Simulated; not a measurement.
Given this structure, the geometry relaxed with DFT, r2SCAN, plane waves (500 eV) with PAW, scalar-relativistic; the starting structure was generated, so it need not be a known form of this composition, written in its standard cell:

```yaml
crystal:
  lattice:
    - [6.07661, 0.00000, 0.00000]
    - [0.00000, 6.07661, 0.00000]
    - [0.00000, 0.00000, 6.07661]
  atoms:
    - { symbol: Hg, position: [0.00000, 0.00000, 0.00000] }
    - { symbol: Hg, position: [0.50000, 0.50000, 0.50000] }
    - { symbol: Hg, position: [0.25000, 0.00000, 0.50000] }
    - { symbol: Hg, position: [0.75000, 0.00000, 0.50000] }
    - { symbol: Hg, position: [0.50000, 0.25000, 0.00000] }
    - { symbol: Hg, position: [0.50000, 0.75000, 0.00000] }
    - { symbol: Hg, position: [0.00000, 0.50000, 0.25000] }
    - { symbol: Hg, position: [0.00000, 0.50000, 0.75000] }
```

### What does the kinematic electron diffraction pattern along [111] look like at 300 kV (B = 0.8 Å²)?

The spots form a hexagonal net with both shortest vectors at d = 4.30 Å, 60.0° apart. They are -1 0 1 (itself too weak to see) and 0 -1 1 (itself too weak to see). The pattern has symmetry 6mm. Reflections such as 0 1 -1, 1 -1 0, 1 0 -1 are allowed by the space group alone, but for these atoms absent or too weak to see.

Strongest reflections with d > 1.23 Å, one of each family (|F|² from tabulated Gaussian fits of the electron scattering factors, times a small damping for the curvature of the Ewald sphere):

```json
{"hkl": "2 -1 -1", "d (Å)": "2.481", "I (strongest = 100)": "100"}
{"hkl": "3 -1 -2", "d (Å)": "1.624", "I (strongest = 100)": "48"}
```

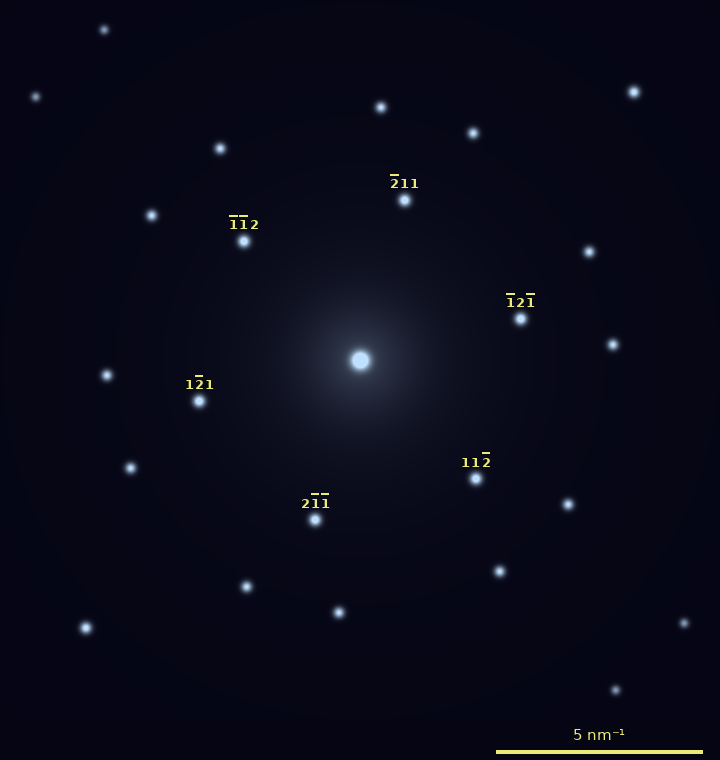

Calculated pattern, seen from the source side with [111] pointing towards the source.

Run time: the r2SCAN relaxation behind this (8 atoms in its input) took 1.8 min on 2 threads (processor not recorded). The program was a development build.
